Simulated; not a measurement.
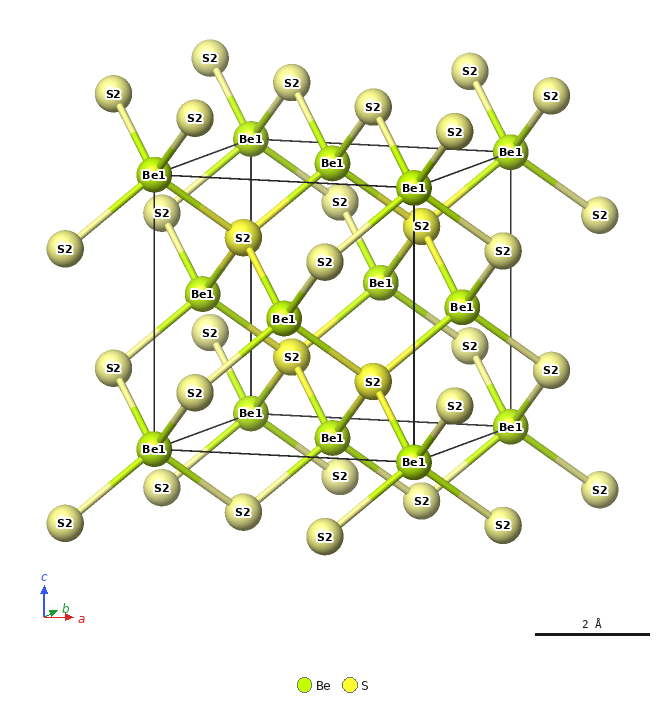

The structure as given in the input (ball-and-stick view of the cell 4 times as large as that of the calculation, set on its symmetry axes, seen slightly off an axis; neighbours outside the cell are drawn fainter; atoms are numbered from 1 in the order of the input). An atom can appear more than once, as a periodic image. Near neighbours in the periodic cell (some may lie outside the picture): Be has 4 S at 2.11 Å; S has 4 Be at 2.11 Å.

# Band-structure calculation of BeS

- system: BeS (2 atoms in the cell)
- method: DFT, r2SCAN, plane waves, PAW, no spin polarisation

The structure was built on a prototype by a generator. The geometry comes from this level: r2SCAN (a point of a series of strains). Figures and captions count atoms from 1; the log counts them from 0 in places.

Input file:
```yaml
crystal:
  lattice:
    - [0.0, 2.4343062304, 2.4343062304]
    - [2.4343062304, 0.0, 2.4343062304]
    - [2.4343062304, 2.4343062304, 0.0]
  atoms:
    - { symbol: Be, position: [0.0, 0.0, 0.0] }
    - { symbol: S, position: [0.25, 0.25, 0.25] }
kpoints:
  mp_grid: { grid: [10, 10, 10] }
  band_path:
    path:
      - [0.0, 0.0, 0.0]
      - [-0.5, -0.5, 0.0]
      - [-0.375, -0.375, 0.25]
      - [-0.375, 0.0, 0.375]
      - [0.0, 0.0, 0.5]
      - [-0.5, -0.25, 0.25]
      - [-0.0375, 0.0, 0.0375]
      - [0.0, 0.5, 0.5]
    npoints: 1
hamiltonian:
  xc: r2scan
scf:
  occupations: { method: fixed }
  n_extra_bands: 4
output:
  forces: true
  stress: true
  eigenvalues: true
  write_density: true
  write_potential: true
  elf: true
  volumetric_format: npy
```

Machine: 2 threads of AMD EPYC (Zen 3), 1656 GiB of memory available, shared host.

Run as:
```bash
dft run input.yaml --threads 2 --pin off --max-ram 29491MiB --backend cpu --events-out ev --progress --plain --runs-dir out
```

Log:
```
scf.n_extra_bands = 4 over 4 filled bands (N_el = 8.0): the run solves 8 bands
Engine: dft, x86_64-unknown-linux-gnu
Pseudopotentials: kind: paw
Pseudopotential: Be, paw, valence charge 2, recommended cutoff 500 eV (meta_gga), Be.paw
Pseudopotential: S, paw, valence charge 6, recommended cutoff 500 eV (meta_gga), S.paw
Functional definition: r2SCAN
  parameter k0 = 0.174
  parameter k1 = 0.065
  parameter a1 = 4.9479
  exchange = r2scan_x(k0 = k0, k1 = k1, a1 = a1)
  correlation = r2scan_c
Crystal: 2 atoms, lattice volume = 28.851 Å³
Basis set: ecut = 500 eV, 725 PW (Γ), exchange–correlation on 108×108×108 points (64 copies of the dense FFT grid, shifted against one another)
Bands: 8, of which v1, the nominal top of the filled ones, is band 4 counted from 1 (3 counted from 0)
Symmetry: 24 space group operations
Space group: F-43m (ITA 216), of the structure as read, at distance tolerance 3.1e-5 Å
k-points: 47 of 1000 (time reversal used)
Non-local potential: Be, projectors of the file, l = 0: 2, l = 1: 2, l = 2: 1
Non-local potential: S, projectors of the file, l = 0: 2, l = 1: 2, l = 2: 2
PAW form: soft (Blöchl's): semilocal exchange-correlation on the pseudo side does not see the compensation charge
PAW frozen core: Be, regenerated for the run's functional (the file was generated under x = pbe(κ = 0.804, μ = 0.2195149727645171), c = pbe(β = 0.06672455060314922))
PAW frozen core: S, regenerated for the run's functional (the file was generated under x = pbe(κ = 0.804, μ = 0.2195149727645171), c = pbe(β = 0.06672455060314922))
PAW one-centre angular grid: Be, 302 points (default); XC on 255 of its mesh's 2635 points in the sphere
PAW one-centre angular grid: S, 302 points (default); XC on 160 Gauss nodes
Initial density: superposition of atomic densities (neutral atoms: chi_scale 0, normalization atom), corrected by the library's trained network
Initial wavefunctions: pseudopotential atomic-orbital guess
Functional: x = r2scan, c = r2scan; τ floored in thin density (d = 2e-4 eV/Å³)
SCF iter   1: F=—  HF=-1001.522901 eV  |F-HF|=—  |Δ(HF+E_count)|=         —  Δρ=4.77e-3  dr2=5.25e-3  dr2_τ=2.88e-2  ethr=1.77e-3  ⟨swp⟩=4.4  Hψ=2715  notcnv=0  defer=71
preconditioner: auto → none  [insulator: Δε(μ)=3.496 eV  Ē_g=13.571 eV  n_scr=0 (ndim 8)  ℏωp=19.6 eV  f_vac=0.000  ε∞_Penn≈3.1]
SCF iter   2: F=—  HF=-1001.595729 eV  |F-HF|=—  |Δ(HF+E_count)|=   7.28e-2  Δρ=3.06e-3  dr2=2.13e-3  dr2_τ=2.88e-5  ethr=6.57e-5  ⟨swp⟩=2.1  Hψ=1053  notcnv=0  defer=84
SCF iter   3: F=—  HF=-1001.596321 eV  |F-HF|=—  |Δ(HF+E_count)|=   5.91e-4  Δρ=1.47e-3  dr2=9.12e-4  dr2_τ=3.72e-5  ethr=2.67e-5  ⟨swp⟩=2.0  Hψ=659  notcnv=0  defer=87
SCF iter   4: F=—  HF=-1001.596285 eV  |F-HF|=—  |Δ(HF+E_count)|=   3.61e-5  Δρ=3.99e-4  dr2=6.72e-5  dr2_τ=6.51e-7  ethr=1.14e-5  ⟨swp⟩=2.9  Hψ=649  notcnv=0  defer=87
SCF iter   5: F=—  HF=-1001.596293 eV  |F-HF|=—  |Δ(HF+E_count)|=   8.19e-6  Δρ=1.76e-5  dr2=4.19e-8  dr2_τ=5.65e-9  ethr=8.40e-7  ⟨swp⟩=2.0  Hψ=559  notcnv=0  defer=87
SCF iter   6: F=-1001.596293 eV  HF=-1001.596293 eV  |F-HF|=1.71e-9  |Δ(HF+E_count)|=   1.83e-7  Δρ=3.69e-6  dr2=4.51e-9  dr2_τ=2.91e-10  ethr=5.24e-10  ⟨swp⟩=8.2  Hψ=2893  notcnv=0
SCF 1 converged in 6 iterations: F = -1001.596293 eV  dr2 = 4.51e-9
  greatest PAW one-centre occupation: 0.868 electrons in one spin orbital (limit 2), on the S atom at site 1 (counted from 0), in its partial waves of l = 0
```

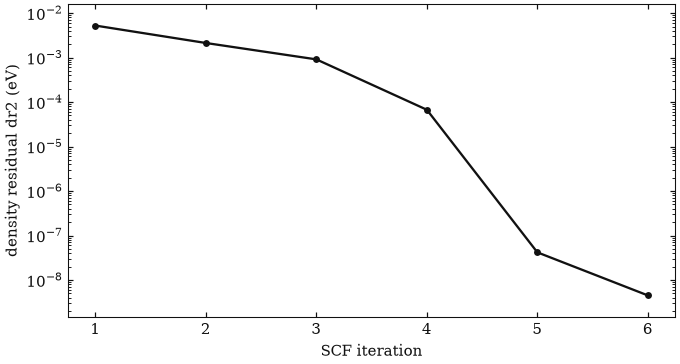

Convergence of the self-consistent field: density residual dr2 against the SCF iteration. The residual falls at every step.

```
NSCF: frozen V_eff on 8 k-points
SCF converged after 6 iterations
Free energy (F): -1001.596293 eV
Harris-Foulkes:  -1001.596293 eV  (|F-HF|=1.71e-9)
Internal energy: -1001.596293 eV  (E = F + TS)
E sigma→0 (E₀):  -1001.596293 eV
Fermi energy:    4.998620 eV
--- Per-component energies (eV) ---
  E_band       = -2.455109
  E_kinetic    = 127.844139
  E_local      = -116.565410  (includes V_loc(G=0)·N_el)
  E_nonlocal   = 32.283426
  E_hartree    = 36.252023
  E_xc         = -111.193986
  E_vxc        = -117.425499  (∫ρ·V_xc dr)
  E_paw        = -670.424323  (= ΣΔE_a)
  E_vpaw       = -6.404431  (= ΣTr[D̂ρ^β])
  E_aug_tail   = 0.000001  (compensation charges beyond the density's cutoff)
  E_vtau       = 5.309207  (kinetic-family band-sum trace: ∫τ·v_τ [+ j·A + Jᵃ·Aᵃ] dr)
  E_ewald      = -299.670369
  E_core_change = -0.121794  (= ΣΔE_core)
  E_smearing   = -0.000000  (= −TS)
  E_closure    = 0.000000  (closes the sum)
  Σ components = -1001.596293   (vs F -1001.596293, Δ=0.00e0)
--- Forces (eV/Å), atoms counted from 1 ---
  atom   1  Be     0.00000000    -0.00000000     0.00000000
  atom   2  S      0.00000000     0.00000000    -0.00000000
  max |Σ_I F_I| component: 3.40e-16 eV/Å
--- Stress (GPa, compression-positive) ---
       -0.001791       0.000000      -0.000000
        0.000000      -0.001791       0.000000
        0.000000       0.000000      -0.001791
  P = ⅓ Tr σ = -0.0018 GPa (-0.018 kbar)
--- Band table (eV; the first three rows and the last of 47) ---
  k-point 0: bands = ["-9.2221", "4.9986", "4.9986", "4.9986", "11.2329", "11.2329", "11.2329", "11.5800"]
  k-point 1: bands = ["-9.1045", "4.1794", "4.8670", "4.8670", "11.2186", "11.4783", "11.4783", "12.4239"]
  k-point 2: bands = ["-8.7692", "2.5181", "4.5647", "4.5647", "11.1692", "11.9717", "11.9717", "14.1309"]
  k-point 46: bands = ["-6.9664", "0.4621", "1.2968", "1.7000", "11.3174", "12.8432", "14.9307", "15.3339"]
```

File bands.tsv:
```
# k_distance	band_0	band_1	band_2	band_3	band_4	band_5	band_6	band_7
# fermi_ev = 4.998620
# lock_threshold_ev = 1e-6
# [0, 0, 0] at k_distance = 0.000000
# [-0.5, -0.5, 0] at k_distance = 1.290549
# [-0.375, -0.375, 0.25] at k_distance = 1.746828
# [-0.375, 0, 0.375] at k_distance = 2.537125
# [0, 0, 0.5] at k_distance = 3.327421
# [-0.5, -0.25, 0.25] at k_distance = 4.239978
# [-0.0375, 0, 0.0375] at k_distance = 5.553710
# [0, 0.5, 0.5] at k_distance = 6.751386
# levels_relative_to = fermi_ev
# free_energy_ev = -1001.596293
# largest_residual_norms_ev = 1.028e-3 1.167e-3 1.516e-3 1.536e-3 8.559e-4 1.071e-3 8.247e-4 1.147e-3
0.000000	-14.220760	0.000000	0.000000	0.000000	6.234316	6.234316	6.234316	6.581417
1.290549	-12.012400	-5.136350	-2.676002	-2.676002	3.589385	5.364487	13.704148	13.704148
1.746828	-12.027126	-4.660193	-4.136916	-2.216344	4.848608	8.041462	11.309990	12.107411
2.537125	-12.027126	-4.660193	-4.136916	-2.216344	4.848608	8.041462	11.309990	12.107411
3.327421	-12.573530	-5.889871	-1.042953	-1.042953	6.032524	7.108740	7.108740	12.006953
4.239978	-11.959887	-4.360927	-3.917274	-3.354886	6.941692	8.679340	9.198971	9.419322
5.553710	-14.176309	-0.298783	-0.123354	-0.017169	6.224539	6.286858	6.394483	6.913762
6.751386	-12.012400	-5.136350	-2.676002	-2.676002	3.589385	5.364487	13.704148	13.704148
```

File rho_z.tsv:
```
# z_ang	rho[e/angstrom^3]
# format = dft-planar-average/11
# lattice	0.000000000	2.434306230	2.434306230
# lattice	2.434306230	0.000000000	2.434306230
# lattice	2.434306230	2.434306230	0.000000000
# sites	2
# site	4	0.000000000	0.000000000	0.000000000
# site	16	1.217153115	1.217153115	1.217153115
0.000000	3.086283e-1
0.127505	3.610035e-1
0.255010	4.064114e-1
0.382514	4.379396e-1
0.510019	4.519582e-1
0.637524	4.496683e-1
0.765029	4.363988e-1
0.892533	4.188365e-1
1.020038	4.016353e-1
1.147543	3.853466e-1
1.275048	3.669422e-1
1.402553	3.425696e-1
1.530057	3.105894e-1
1.657562	2.728203e-1
1.785067	2.334743e-1
1.912572	1.970016e-1
2.040076	1.664532e-1
2.167581	1.430725e-1
2.295086	1.268729e-1
2.422591	1.174821e-1
2.550095	1.146429e-1
2.677600	1.183713e-1
2.805105	1.290361e-1
2.932610	1.473888e-1
3.060115	1.744611e-1
3.187619	2.110711e-1
3.315124	2.567568e-1
```

File v_z.tsv:
```
# z_ang	v_es[eV]	v_tot[eV]
# format = dft-planar-average/11
# xc	r2scan
# density_cutoff_ev	2000
# datasets	Be=:simpson_from_first_knot:soft:shift=0	S=:simpson_from_first_knot:soft:shift=0
# lattice	0.000000000	2.434306230	2.434306230
# lattice	2.434306230	0.000000000	2.434306230
# lattice	2.434306230	2.434306230	0.000000000
# sites	2
# site	4	0.000000000	0.000000000	0.000000000
# site	16	1.217153115	1.217153115	1.217153115
0.000000	-1.206746e0	-1.251757e1
0.127505	-2.419667e0	-1.429266e1
0.255010	-3.254945e0	-1.556559e1
0.382514	-3.573618e0	-1.619127e1
0.510019	-3.391076e0	-1.623845e1
0.637524	-2.856662e0	-1.586079e1
0.765029	-2.181699e0	-1.520470e1
0.892533	-1.535540e0	-1.438532e1
1.020038	-9.213939e-1	-1.340321e1
1.147543	-1.961543e-1	-1.218476e1
1.275048	7.530208e-1	-1.071588e1
1.402553	2.004492e0	-8.931251e0
1.530057	3.541434e0	-6.829621e0
1.657562	5.178467e0	-4.628596e0
1.785067	6.631856e0	-2.620731e0
1.912572	7.681000e0	-1.051902e0
2.040076	8.272188e0	-3.633193e-2
2.167581	8.495569e0	5.120379e-1
2.295086	8.434583e0	6.810418e-1
2.422591	8.132921e0	5.494968e-1
2.550095	7.595458e0	1.573203e-1
2.677600	6.748882e0	-7.373426e-1
2.805105	5.612664e0	-2.271566e0
2.932610	4.308899e0	-4.200433e0
3.060115	2.947131e0	-6.268986e0
3.187619	1.574330e0	-8.385207e0
3.315124	1.766910e-1	-1.049367e1
```

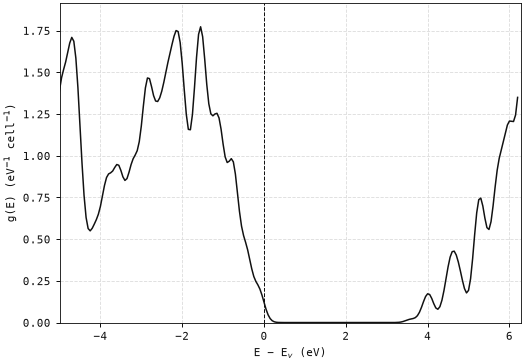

Density of states (the curve is built from the levels of the k mesh with Gaussians 0.3 eV wide, which also blur the band edges), with energies from the valence-band top. There is a gap of 3.59 eV on the k-point mesh. Small ripples come from the finite k-point mesh.

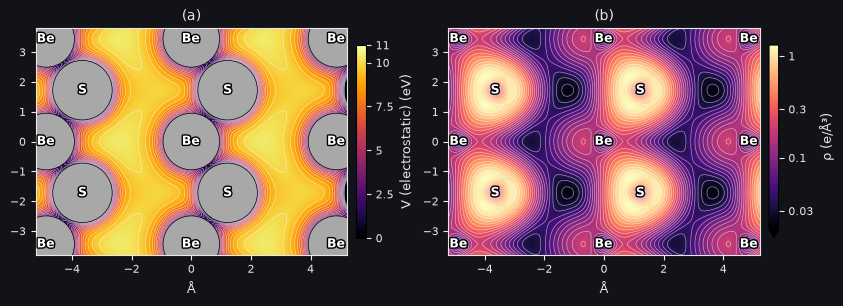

(a) electrostatic potential energy of an electron; (b) valence pseudo-density on the (110) plane of the conventional cell. Grey discs, where drawn, cover atomic cores. The section cuts through Be and S sites. Be–S (2.11 Å): ρ is about 0.67 e/Å³ halfway. Away from the nuclei the density in this plane falls to 0.02 e/Å³ at its lowest. Outside the cores the potential energy rises away from the atoms and is highest about 2.1 Å from the nearest atoms; outside the discs it spans about 10 eV, and its zero is arbitrary. The plotted fields are those of the smooth pseudo-waves, so they aren't physical inside the PAW spheres.

Results in brief:

| quantity | value |
| --- | --- |
| outcome | converged |
| space group (tolerance 0.01 Å) | F-43m (216) |
| electrons treated | 8 |
| free energy | −1001.5963 eV |
| Fermi energy | 4.999 eV |
| gap on the k-point mesh | 3.59 eV |
| pressure | 0.00 GPa |
| largest force (length of the vector) | under 0.001 eV/Å |
| wall time | 1.6 s (CPU time 3 s) |
| peak memory | 0.52 GiB |
